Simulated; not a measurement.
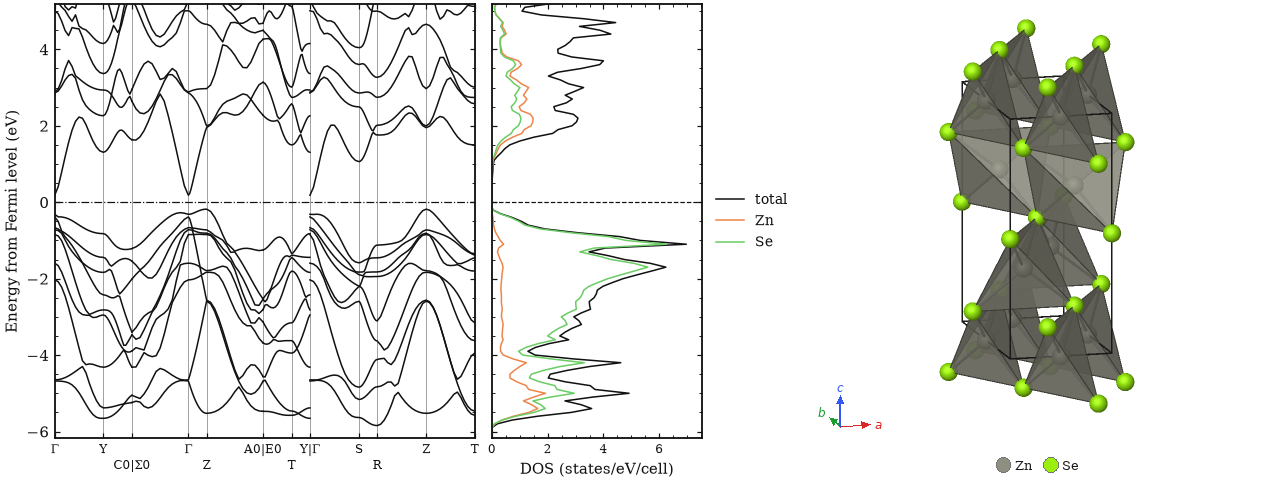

Band structure and density of states, beside the structure. Energies are counted from the Fermi level. The partial curves are projected on Löwdin-orthogonalised atomic shells; they sum to less than the total at higher energies, where shells without a projector contribute.

System: ZnSe, space group C222, 6 atoms in the cell.

DFT PBE, scalar-relativistic, plane waves, PAW, no spin polarisation, 10×10×4 k mesh, 420 eV cutoff, Gaussian smearing of 0.02 eV.

**Read off the fundamental gap and say whether it is direct.**

The bands leave a gap. The gap along this path is 0.36 eV and indirect, from the valence-band top at Z to the conduction-band bottom at Γ; the smallest direct gap is 0.50 eV, at Γ.

**Which states form the top of the valence band?**

By projected weight, the top eV of the valence band is Se almost alone.

**What are the direct gaps at T, Y and S?**

The direct gaps are 2.85 eV at T, 2.13 eV at Y and 2.65 eV at S.

**How much do the top valence band and the lowest conduction band disperse along the path?**

The top valence band spans 1.4 eV and the lowest conduction band 2.6 eV.

The structure is an invented one, so it need not be a known or stable phase.

Cost: the PBE single point behind this (6 atoms in its input) needed 9.2 min (wall time) on one thread of Intel Xeon at 2.5 GHz (Skylake/Cascade Lake), with a peak memory of 1.2 GiB. Launch command: `dft run input.yaml --threads 1 --pin off --max-ram 2560MiB --backend cpu --events-out ev --progress --plain --runs-dir out`. The host was shared, so the time is rough. The program was a development build.
